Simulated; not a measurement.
# Photoemission of C(111) with F

Aim: core-level components, unfolded bands and work function of C(111) with F.

Main program and level: unnamed code; DFT, PBE, plane-wave PAW, scalar-relativistic; PAW set soft_1.

## Step 1: Set-up

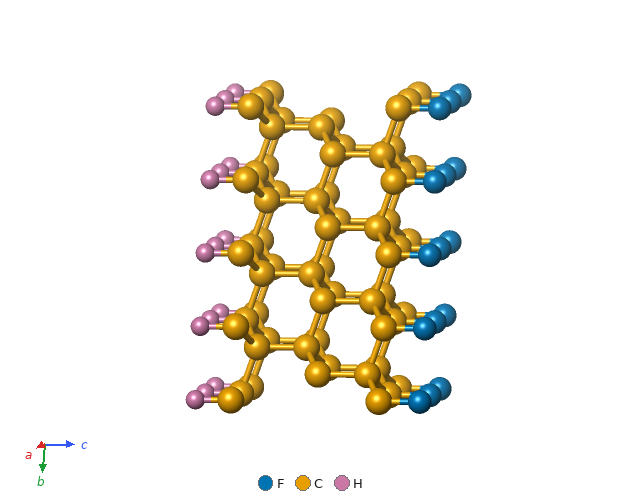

The cell as given, from the side, with the c axis across the page (fluorine blue, carbon orange, hydrogen pink). 1×2×1 cells are drawn. Some periodic images of atoms are drawn too.

The cell holds 32 atoms: 4 F, 24 C and 4 H. Cell: a = 5.044 Å, b = 5.044 Å, c = 21.024 Å, α = 90.0°, β = 90.0°, γ = 60.0°. It derives from C. How the cell was made: terminated face; group: F; share of top atoms: 1; rest: H; oxygen in back bonds: 0; lower face: H. Regions: ad, 4 atoms (4 F); L1, 4 atoms (4 C); L2, 4 atoms (4 C); L3, 4 atoms (4 C); mid, 4 atoms (4 C); rest, 12 atoms (8 C and 4 H). Vacuum lies along c.

## Step 2: Relaxing the atoms

The cut or typed positions aren't at rest, and spectra shift with geometry, so the relaxation comes first. 12 atoms are held to stand for the bulk. A dipole correction cancels the field between unlike faces.

input.yaml

```yaml
crystal:
  lattice:
    - [5.044499777, 0.0, 0.0]
    - [2.5222498885, 4.3686649563, 0.0]
    - [0.0, 0.0, 21.0236689229]
  atoms:
    - { symbol: F, position: [0.0, 0.0, 0.667041941] }
    - { symbol: F, position: [0.5, 0.0, 0.667041941] }
    - { symbol: F, position: [0.0, 0.5, 0.667041941] }
    - { symbol: F, position: [0.5, 0.5, 0.667041941] }
    - { symbol: C, position: [0.0, 0.0, 0.606158182] }
    - { symbol: C, position: [0.5, 0.0, 0.606158182] }
    - { symbol: C, position: [0.0, 0.5, 0.606158182] }
    - { symbol: C, position: [0.5, 0.5, 0.606158182] }
    - { symbol: C, position: [0.833333333, 0.333333333, 0.581669016] }
    - { symbol: C, position: [0.333333333, 0.333333333, 0.581669016] }
    - { symbol: C, position: [0.833333333, 0.833333333, 0.581669016] }
    - { symbol: C, position: [0.333333333, 0.833333333, 0.581669016] }
    - { symbol: C, position: [0.833333333, 0.333333333, 0.50820152] }
    - { symbol: C, position: [0.333333333, 0.333333333, 0.50820152] }
    - { symbol: C, position: [0.833333333, 0.833333333, 0.50820152] }
    - { symbol: C, position: [0.333333333, 0.833333333, 0.50820152] }
    - { symbol: C, position: [0.166666667, 0.166666667, 0.483712355] }
    - { symbol: C, position: [0.666666667, 0.166666667, 0.483712355] }
    - { symbol: C, position: [0.166666667, 0.666666667, 0.483712355] }
    - { symbol: C, position: [0.666666667, 0.666666667, 0.483712355] }
    - { symbol: C, position: [0.166666667, 0.166666667, 0.410244859] }
    - { symbol: C, position: [0.666666667, 0.166666667, 0.410244859] }
    - { symbol: C, position: [0.166666667, 0.666666667, 0.410244859] }
    - { symbol: C, position: [0.666666667, 0.666666667, 0.410244859] }
    - { symbol: C, position: [0.0, 0.0, 0.385755694] }
    - { symbol: C, position: [0.5, 0.0, 0.385755694] }
    - { symbol: C, position: [0.0, 0.5, 0.385755694] }
    - { symbol: C, position: [0.5, 0.5, 0.385755694] }
    - { symbol: H, position: [0.0, 0.0, 0.332958059] }
    - { symbol: H, position: [0.5, 0.0, 0.332958059] }
    - { symbol: H, position: [0.0, 0.5, 0.332958059] }
    - { symbol: H, position: [0.5, 0.5, 0.332958059] }
kpoints:
  mp_grid: { grid: [6, 6, 1] }
scf:
  occupations: { method: fermi_dirac, width: 0.02 }
  n_extra_bands: 23
hamiltonian:
  xc: pbe
  pseudopotentials: { kind: paw, paw: { folder: soft_1 } }
output:
  forces: true
  write_potential: true
  volumetric_format: []
efield:
  axis: 3
  dipole_correction: true
relax:
  f_tol: 0.03
  max_steps: 70
  constraints: [{ sites: [20, 21, 22, 23, 24, 25, 26, 27, 28, 29, 30, 31] }]
```

Run with:

```bash
$ dft run input.yaml --threads 4 --pin off --max-ram 11264MiB --backend cpu --events-out ev --progress --plain --runs-dir out
```

Numbers of over 12 decimals in the logs are rounded to 6 here.

What it wrote:

```text
scf.n_extra_bands = 23 over 64 filled bands (N_el = 128.0): the run solves 87 bands
Engine: dft, x86_64-unknown-linux-gnu
Pseudopotentials: kind: paw
Pseudopotential: F, paw, valence charge 7, recommended cutoff 420 eV (normal), soft_1/F.paw
Pseudopotential: C, paw, valence charge 4, recommended cutoff 420 eV (normal), soft_1/C.paw
Pseudopotential: H, paw, valence charge 1, recommended cutoff 420 eV (normal), soft_1/H.paw
Functional definition: PBE
  parameter kappa = 0.804
  parameter beta = 0.066725
  exchange = pbe_x(kappa = kappa, mu = beta*pi^2/3)
  correlation = pbe_c(beta = beta)
Crystal: 32 atoms, lattice volume = 463.314 Å³
Basis set: ecut = 420 eV, 9137 PW (Γ), exchange–correlation on 72×72×288 points (8 copies of the dense FFT grid, shifted against one another)
Bands: 87, of which v1, the nominal top of the filled ones, is band 64 counted from 1 (63 counted from 0)
Symmetry: 24 space group operations
Space group: P3m1 (ITA 156), of the structure as read, at distance tolerance 7.7e-5 Å
k-points: 7 of 36 (time reversal used)
Non-local potential: F, projectors of the file, l = 0: 2, l = 1: 2, l = 2: 1
Non-local potential: C, projectors of the file, l = 0: 2, l = 1: 2, l = 2: 1
Non-local potential: H, projectors of the file, l = 0: 2, l = 1: 1
PAW form: soft (Blöchl's): semilocal exchange-correlation on the pseudo side does not see the compensation charge
PAW one-centre angular grid: F, 110 points (default); XC on 64 Gauss nodes
PAW one-centre angular grid: C, 110 points (default); XC on 64 Gauss nodes
PAW one-centre angular grid: H, 110 points (default); XC on 64 Gauss nodes
Initial density: superposition of atomic densities (neutral atoms: chi_scale 0, normalization atom)
Initial wavefunctions: pseudopotential atomic-orbital guess
Functional: x = pbe(κ = 0.804, μ = 0.219515), c = pbe(β = 0.066725)
SCF iter   1: F=—  HF=-9322.940668 eV  |F-HF|=—  |Δ(HF+E_count)|=         —  Δρ=9.07e-2  dr2=2.92e1  ethr=3.10e-3  p=0.000 e·Å  D=8.86e-7 V/Å  ΔV_dip=-0.00 eV  dr2_dipole=2.23e-1  V_vac-E_F(+/−)=6.68/6.68 eV  ⟨swp⟩=9.0  Hψ=3726  notcnv=0  defer=32
efield: sawtooth ramp at fractional position 0.9500 (placed from the atoms, in the widest stretch of the axis that holds none; the zero of the levels goes with the place), width 0.1000; the density the first Hamiltonian is built on has a dipole p = 0.000 e·Å; the dipole correction subtracts the counter field D = 8.86e-7 V/Å, which shifts the + side's vacuum level by -0.00 eV against the − side's; the planar-averaged density in the ramp window peaks in size at 3.4e-6 e/Å³
preconditioner: auto → Resta (q_TF=auto, 2.202 Å⁻¹)  ε∞=2.3  [insulator: Δε(μ)=5.426 eV  Ē_g=17.213 eV  σ=0.020 eV  W_gap=1.00  n_scr=80 (ndim 8)  ℏωp=19.5 eV  f_vac=0.550  D(μ)=0.00/eV (n_scr^D=0)  ε∞_Penn≈2.3  vacuum switching on, ρ_ref=2.1e-2 e/Å³]
SCF iter   2: F=—  HF=-9314.397737 eV  |F-HF|=—  |Δ(HF+E_count)|=    8.54e0  Δρ=4.24e-2  dr2=5.54e0  ethr=3.10e-3  p=-0.312 e·Å  D=-1.22e-1 V/Å  ΔV_dip=2.56 eV  dr2_dipole=3.24e-3  V_vac-E_F(+/−)=5.96/3.40 eV  ⟨swp⟩=6.4  Hψ=1402  notcnv=0  defer=125
SCF iter   3: F=—  HF=-9312.891478 eV  |F-HF|=—  |Δ(HF+E_count)|=    1.51e0  Δρ=9.64e-3  dr2=3.15e-1  ethr=3.10e-3  p=-0.365 e·Å  D=-1.43e-1 V/Å  ΔV_dip=3.00 eV  dr2_dipole=1.81e-2  V_vac-E_F(+/−)=5.24/2.25 eV  ⟨swp⟩=6.7  Hψ=1310  notcnv=0  defer=126
SCF iter   4: F=—  HF=-9312.843596 eV  |F-HF|=—  |Δ(HF+E_count)|=   4.79e-2  Δρ=3.09e-3  dr2=2.30e-2  ethr=2.46e-4  p=-0.448 e·Å  D=-1.75e-1 V/Å  ΔV_dip=3.68 eV  dr2_dipole=1.73e-3  V_vac-E_F(+/−)=5.63/1.96 eV  ⟨swp⟩=7.3  Hψ=1590  notcnv=0  defer=126
SCF iter   5: F=—  HF=-9312.847527 eV  |F-HF|=—  |Δ(HF+E_count)|=   3.93e-3  Δρ=9.88e-4  dr2=4.83e-3  ethr=1.80e-5  p=-0.423 e·Å  D=-1.65e-1 V/Å  ΔV_dip=3.48 eV  dr2_dipole=1.13e-3  V_vac-E_F(+/−)=5.54/2.06 eV  ⟨swp⟩=6.1  Hψ=1182  notcnv=0  defer=127
SCF iter   6: F=—  HF=-9312.848360 eV  |F-HF|=—  |Δ(HF+E_count)|=   8.32e-4  Δρ=3.01e-4  dr2=3.46e-4  ethr=3.77e-6  p=-0.441 e·Å  D=-1.72e-1 V/Å  ΔV_dip=3.62 eV  dr2_dipole=3.31e-5  V_vac-E_F(+/−)=5.65/2.03 eV  ⟨swp⟩=4.6  Hψ=1140  notcnv=0  defer=125
SCF iter   7: F=—  HF=-9312.848573 eV  |F-HF|=—  |Δ(HF+E_count)|=   2.14e-4  Δρ=9.25e-5  dr2=2.34e-5  ethr=2.71e-7  p=-0.439 e·Å  D=-1.72e-1 V/Å  ΔV_dip=3.61 eV  dr2_dipole=1.90e-7  V_vac-E_F(+/−)=5.65/2.04 eV  ⟨swp⟩=2.4  Hψ=1064  notcnv=0  defer=122
SCF iter   8: F=-9312.848600 eV  HF=-9312.848602 eV  |F-HF|=1.31e-6  |Δ(HF+E_count)|=   2.81e-5  Δρ=2.70e-5  dr2=3.66e-6  ethr=1.76e-8  p=-0.440 e·Å  D=-1.72e-1 V/Å  ΔV_dip=3.61 eV  dr2_dipole=8.01e-8  V_vac-E_F(+/−)=5.65/2.04 eV  ⟨swp⟩=12.9  Hψ=6336  notcnv=0
SCF 1 converged in 8 iterations: F = -9312.848600 eV  dr2 = 3.66e-6
  greatest PAW one-centre occupation: 0.934 electrons in one spin orbital (limit 2), on the F atom at site 3 (counted from 0), in its partial waves of l = 0
relax step   1: F+E_penalty+E_count = -9312.84860029 eV  Δ(F+E_penalty+E_count) = +0.000e0 eV  max|allowed force component| = 4.527e0 eV/Å  Δτ_max = 0.0000 Å  (8 SCF iters, dr2 threshold 2.25e-5 eV, accepted)
Initial density: handed on by an earlier stage of this run
Initial wavefunctions: those handed on with the density
iter 1 solved again at ethr=1.71e-4 eV; its pass at ethr=3.10e-3 eV (dr2=2.19e-1 eV) is discarded
SCF iter   1: F=—  HF=-9313.503116 eV  |F-HF|=—  |Δ(HF+E_count)|=         —  Δρ=1.40e-2  dr2=2.23e-1  ethr=1.71e-4  p=-0.440 e·Å  D=-1.72e-1 V/Å  ΔV_dip=3.61 eV  dr2_dipole=1.41e-2  V_vac-E_F(+/−)=5.65/2.04 eV  ⟨swp⟩=2.6  Hψ=2562  notcnv=0  defer=115
efield: sawtooth ramp at fractional position 0.9500 (handed on by an earlier solve), width 0.1000; the density the first Hamiltonian is built on has a dipole p = -0.440 e·Å; the dipole correction subtracts the counter field D = -1.72e-1 V/Å, which shifts the + side's vacuum level by +3.61 eV against the − side's; the planar-averaged density in the ramp window peaks in size at 5.7e-6 e/Å³
preconditioner: auto → Resta (q_TF=auto, 2.202 Å⁻¹)  ε∞=2.4  [insulator: Δε(μ)=2.497 eV  Ē_g=16.315 eV  σ=0.020 eV  W_gap=1.00  n_scr=80 (ndim 8)  ℏωp=19.5 eV  f_vac=0.563  D(μ)=0.00/eV (n_scr^D=0)  ε∞_Penn≈2.4  vacuum switching on, ρ_ref=1.9e-2 e/Å³]
SCF iter   2: F=—  HF=-9313.451175 eV  |F-HF|=—  |Δ(HF+E_count)|=   5.19e-2  Δρ=6.03e-3  dr2=2.77e-2  ethr=1.71e-4  p=-0.497 e·Å  D=-1.94e-1 V/Å  ΔV_dip=4.08 eV  dr2_dipole=2.68e-4  V_vac-E_F(+/−)=6.07/1.99 eV  ⟨swp⟩=4.0  Hψ=1033  notcnv=0  defer=115
[...]
SCF iter   2: F=—  HF=-9313.585236 eV  |F-HF|=—  |Δ(HF+E_count)|=   1.16e-3  Δρ=1.16e-3  dr2=1.24e-3  ethr=5.48e-6  p=-0.564 e·Å  D=-2.20e-1 V/Å  ΔV_dip=4.63 eV  dr2_dipole=5.20e-5  V_vac-E_F(+/−)=6.66/2.03 eV  ⟨swp⟩=2.6  Hψ=1214  notcnv=0  defer=112
SCF iter   3: F=—  HF=-9313.585283 eV  |F-HF|=—  |Δ(HF+E_count)|=   4.73e-5  Δρ=4.90e-4  dr2=2.18e-4  ethr=9.71e-7  p=-0.568 e·Å  D=-2.22e-1 V/Å  ΔV_dip=4.66 eV  dr2_dipole=9.22e-6  V_vac-E_F(+/−)=6.68/2.02 eV  ⟨swp⟩=2.7  Hψ=891  notcnv=0  defer=112
SCF iter   4: F=—  HF=-9313.585339 eV  |F-HF|=—  |Δ(HF+E_count)|=   5.59e-5  Δρ=8.31e-5  dr2=1.14e-5  ethr=1.71e-7  p=-0.566 e·Å  D=-2.21e-1 V/Å  ΔV_dip=4.65 eV  dr2_dipole=6.73e-7  V_vac-E_F(+/−)=6.68/2.03 eV  ⟨swp⟩=2.4  Hψ=971  notcnv=0  defer=112
SCF iter   5: F=—  HF=-9313.585384 eV  |F-HF|=—  |Δ(HF+E_count)|=   4.50e-5  Δρ=1.93e-5  dr2=3.06e-6  ethr=8.91e-9  p=-0.567 e·Å  D=-2.21e-1 V/Å  ΔV_dip=4.65 eV  dr2_dipole=7.98e-7  V_vac-E_F(+/−)=6.68/2.02 eV  ⟨swp⟩=3.0  Hψ=1022  notcnv=0  defer=112
SCF iter   6: F=-9313.585383 eV  HF=-9313.585383 eV  |F-HF|=1.76e-8  |Δ(HF+E_count)|=   5.91e-7  Δρ=4.28e-6  dr2=3.89e-8  ethr=7.81e-11  p=-0.566 e·Å  D=-2.21e-1 V/Å  ΔV_dip=4.65 eV  dr2_dipole=4.04e-12  V_vac-E_F(+/−)=6.68/2.03 eV  ⟨swp⟩=10.1  Hψ=5368  notcnv=0
SCF 5 converged in 6 iterations: F = -9313.585383 eV  dr2 = 3.89e-8
relax step   5: F+E_penalty+E_count = -9313.58538335 eV  Δ(F+E_penalty+E_count) = -8.405e-3 eV  max|allowed force component| = 1.247e-2 eV/Å  Δτ_max = 0.0061 Å  (6 SCF iters, accepted)
NSCF: frozen V_eff on 7 k-points
the search or the solves at the SCF's close seem to have found levels that the self-consistency loop had missed (the run counts 7). By its estimate they hold under 1e-12 electrons; where the run keeps them, the occupations were computed again with them
WARN: The input density's exchange-correlation potential varies sharply where the density is thin. Do not read a vacuum level from v_tot or v_xc, or from such a field of the output density. On a cell that repeats whose density bears no net charge and no dipole along the vacuum's axis use v_es (v_loc + v_h of the components); under efield.dipole_correction with no amplitude use v_es + v_field, which holds any external [...]
SCF converged after 6 iterations
Free energy (F): -9313.585383 eV
Harris-Foulkes:  -9313.585383 eV  (|F-HF|=1.76e-8)
Internal energy: -9313.585383 eV  (E = F + TS)
E sigma→0 (E₀):  -9313.585383 eV
Fermi energy:    2.088904 eV
Dipole field:    D = -0.221183 V/Å  (p = -0.566325 e·Å, saw-weighted, corrected)
Work function:   Φ+ = 6.6759 eV   Φ− = 2.0260 eV
Levels:          The Fermi level and band energies are counted from a zero that moves with the ramp; work functions are not
--- Per-component energies (eV) ---
  E_band       = -1048.596800
  E_kinetic    = 2994.384921
  E_local      = -96041.435776  (includes V_loc(G=0)·N_el)
  E_nonlocal   = 901.797822
  E_hartree    = 46702.945754
  E_xc         = -1484.003795
  E_vxc        = -1848.870428  (∫ρ·V_xc dr)
  E_paw        = -3220.426244  (= ΣΔE_a)
  E_vpaw       = -477.912035  (= ΣTr[D̂ρ^β])
  E_aug_tail   = -0.001075  (compensation charges beyond the density's cutoff)
  E_efield     = 0.062631  (sawtooth field / dipole correction)
  E_vefield    = 17.559215  (∫n·V_field dr)
  E_ewald      = 40833.090379
  E_smearing   = -0.000000  (= −TS)
  E_closure    = -0.000000  (closes the sum)
  Σ components = -9313.585383   (vs F -9313.585383, Δ=0.00e0)
--- Forces (eV/Å), atoms counted from 1 ---
  atom   1  F     -0.00000000     0.00000000    -0.00406201
  atom   2  F     -0.00000000     0.00000000    -0.00406201
  atom   3  F      0.00000000     0.00000000    -0.00406201
  atom   4  F      0.00000000     0.00000000    -0.00406201
  atom   5  C      0.00000000    -0.00000000     0.00551955
  atom   6  C      0.00000000    -0.00000000     0.00551955
  atom   7  C      0.00000000    -0.00000000     0.00551955
  atom   8  C      0.00000000    -0.00000000     0.00551955
  atom   9  C      0.00000000     0.00000000    -0.00441543
  atom  10  C      0.00000000     0.00000000    -0.00441543
  atom  11  C     -0.00000000     0.00000000    -0.00441543
  atom  12  C      0.00000000     0.00000000    -0.00441543
  atom  13  C     -0.00000000    -0.00000000     0.01247252
  atom  14  C      0.00000000    -0.00000000     0.01247252
  atom  15  C     -0.00000000    -0.00000000     0.01247252
  atom  16  C      0.00000000    -0.00000000     0.01247252
  atom  17  C     -0.00000000     0.00000000    -0.00704932
  atom  18  C      0.00000000     0.00000000    -0.00704932
  atom  19  C      0.00000000     0.00000000    -0.00704932
  atom  20  C      0.00000000     0.00000000    -0.00704932
  atom  21  C     -0.00000000    -0.00000000    -0.88459571
  atom  22  C      0.00000000    -0.00000000    -0.88459571
  atom  23  C     -0.00000000    -0.00000000    -0.88459571
  atom  24  C     -0.00000000    -0.00000000    -0.88459571
  atom  25  C      0.00000000     0.00000000     0.76541275
  atom  26  C      0.00000000     0.00000000     0.76541275
  atom  27  C      0.00000000     0.00000000     0.76541275
  atom  28  C      0.00000000     0.00000000     0.76541275
  atom  29  H      0.00000000    -0.00000000     0.11688990
  atom  30  H      0.00000000    -0.00000000     0.11688990
  atom  31  H      0.00000000    -0.00000000     0.11688990
  atom  32  H      0.00000000    -0.00000000     0.11688990
  max |Σ_I F_I| component: 6.89e-4 eV/Å
--- Band table (eV; the first three rows and the last of 7) ---
  k-point 0: bands = [... 60 lower, -0.1434, -0.1434, 0.8523, 0.8523, 3.3117, 5.1186, 5.9963, 5.9963, ... 19 higher]
  k-point 1: bands = [... 60 lower, -0.7841, -0.4007, 0.2596, 0.6404, 3.4852, 5.3324, 5.7715, 6.2481, ... 19 higher]
  k-point 2: bands = [... 60 lower, -1.0091, -0.8411, -0.7430, 0.1436, 3.9792, 5.4706, 5.8977, 6.1761, ... 19 higher]
  k-point 6: bands = [... 60 lower, -1.7859, -0.9419, -0.9419, -0.9419, 5.2679, 5.2679, 5.2679, 7.2422, ... 19 higher]
--- Relaxed structure (5 steps of the walk, 4 accepted, 0 SCFs on fresh bases) ---
  F+E_penalty+E_count = -9313.58538335 eV   max|allowed force component| = 1.247e-2 eV/Å
  atoms:
    - { symbol: F, position: [6.605118217177229e-19, 0, 0.671324] }
    - { symbol: F, position: [0.5, 0, 0.671324] }
    - { symbol: F, position: [0.0, 0.5, 0.671324] }
    - { symbol: F, position: [0.5, 0.5, 0.671324] }
    - { symbol: C, position: [0, 0, 0.606137] }
    - { symbol: C, position: [0.5, 0, 0.606137] }
    - { symbol: C, position: [0.0, 0.5, 0.606137] }
    - { symbol: C, position: [0.5, 0.5, 0.606137] }
    - { symbol: C, position: [0.833333, 0.333333, 0.582084] }
    - { symbol: C, position: [0.333333, 0.333333, 0.582084] }
    - { symbol: C, position: [0.833333, 0.833333, 0.582084] }
    - { symbol: C, position: [0.333333, 0.833333, 0.582084] }
    - { symbol: C, position: [0.833333, 0.333333, 0.508275] }
    - { symbol: C, position: [0.333333, 0.333333, 0.508275] }
    - { symbol: C, position: [0.833333, 0.833333, 0.508275] }
    - { symbol: C, position: [0.333333, 0.833333, 0.508275] }
    - { symbol: C, position: [0.166667, 0.166667, 0.483769] }
    - { symbol: C, position: [0.666667, 0.166667, 0.483769] }
    - { symbol: C, position: [0.166667, 0.666667, 0.483769] }
    - { symbol: C, position: [0.666667, 0.666667, 0.483769] }
    - { symbol: C, position: [0.166667, 0.166667, 0.410245] }
    - { symbol: C, position: [0.666667, 0.166667, 0.410245] }
    - { symbol: C, position: [0.166667, 0.666667, 0.410245] }
    - { symbol: C, position: [0.666667, 0.666667, 0.410245] }
    - { symbol: C, position: [0.0, 0.0, 0.385756] }
    - { symbol: C, position: [0.5, 0.0, 0.385756] }
    - { symbol: C, position: [0.0, 0.5, 0.385756] }
    - { symbol: C, position: [0.5, 0.5, 0.385756] }
    - { symbol: H, position: [0.0, 0.0, 0.332958] }
    - { symbol: H, position: [0.5, 0.0, 0.332958] }
    - { symbol: H, position: [0.0, 0.5, 0.332958] }
    - { symbol: H, position: [0.5, 0.5, 0.332958] }
```

Run time: 88 s. Hardware: 4 threads of AMD EPYC (Zen 3), shared host; peak memory 1.2 GiB.

(Continued in part 2 of 3.)

[Logs are printed without paths, hosts, clocks, repeated set-up lines and the standing remarks that a program may print on its own settings, such as how far it seeks lower states.]

[Hosts, paths, dates, database ids (printed as entryN), source tags and the programs' standing remarks are cut or masked in the printed files.]

[Maps of the electrostatic potential energy from the program leave out the sawtooth potential of an applied field or a dipole correction, so their vacuum need not be flat; work functions include it.]
